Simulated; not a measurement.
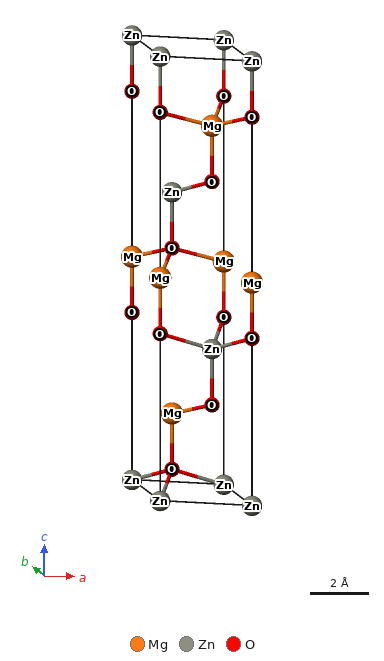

Phonons of solid MgZnO2 (a generated structure), at the zone centre. The picture is a ball-and-stick view of the conventional cell (3 times the calculation's cell), seen slightly off an axis. Lengths and directions refer to the drawn axes.

Computed with an electronic-structure code, DFT PBE, scalar-relativistic, plane waves, PAW.

The input:
```yaml
crystal:
  lattice:
    - [1.6344064328, 0.943624994, 5.2983699516]
    - [-1.6344064328, 0.943624994, 5.2983699516]
    - [0.0, -1.8872499879, 5.2983699516]
  atoms:
    - { symbol: Mg, position: [0.4985979825, 0.4985979825, 0.4985979825] }
    - { symbol: Zn, position: [0.0008730403, 0.0008730403, 0.0008730403] }
    - { symbol: O, position: [0.1264303658, 0.1264303658, 0.1264303658] }
    - { symbol: O, position: [0.6240986115, 0.6240986115, 0.6240986115] }
basis:
  ecutwfc: 420
kpoints:
  mp_grid: { grid: [12, 12, 12] }
hamiltonian:
  xc: pbe
scf:
  occupations: { method: fixed }
output:
  eigenvalues: true
phonons:
  method: dfpt
  dielectric: true
  rigid_motions: translations
  eigenvectors: true
```

Launched with:
```bash
dft run input.yaml --threads 1 --pin off --max-ram 2560MiB --backend cpu --events-out ev --progress --plain --runs-dir out
```

Frequencies are those without the non-analytic (LO–TO) term.

Q: Which optical modes does it have, at what frequencies, and is it stable there?

A: The calculation's cell holds 4 atoms, so there are 9 optical modes, in 6 levels. The optical modes span 3E + 3A₁. No level is unstable.

```
level  symmetry  frequency (cm⁻¹)                    activity
    1         E               118  infrared- and Raman-active
    2        A₁               319  infrared- and Raman-active
    3         E               361  infrared- and Raman-active
    4        A₁               454  infrared- and Raman-active
    5         E               502  infrared- and Raman-active
    6        A₁               525  infrared- and Raman-active
```

The modes drawn as arrows (one member of each degenerate set):

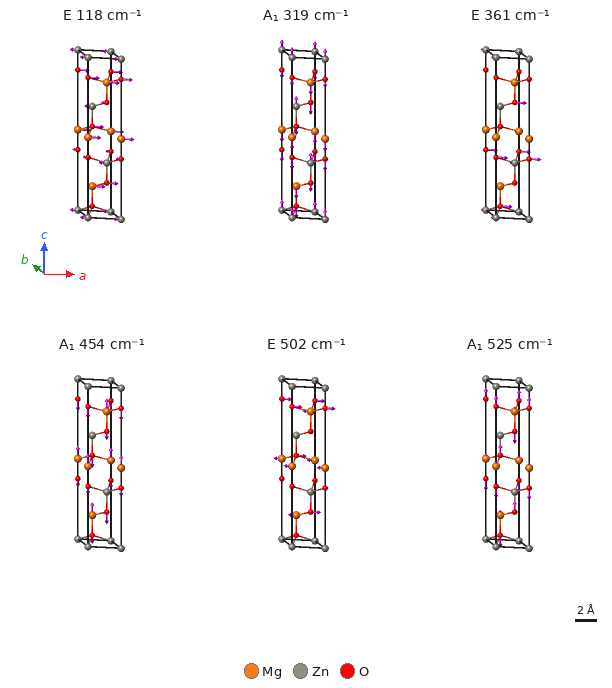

The PBE phonon run behind this took 19 min of wall time on one thread of Intel Xeon at 2.7 GHz, with a peak memory of 1.9 GiB. The host was shared, so the time is rough. The program was a development build.
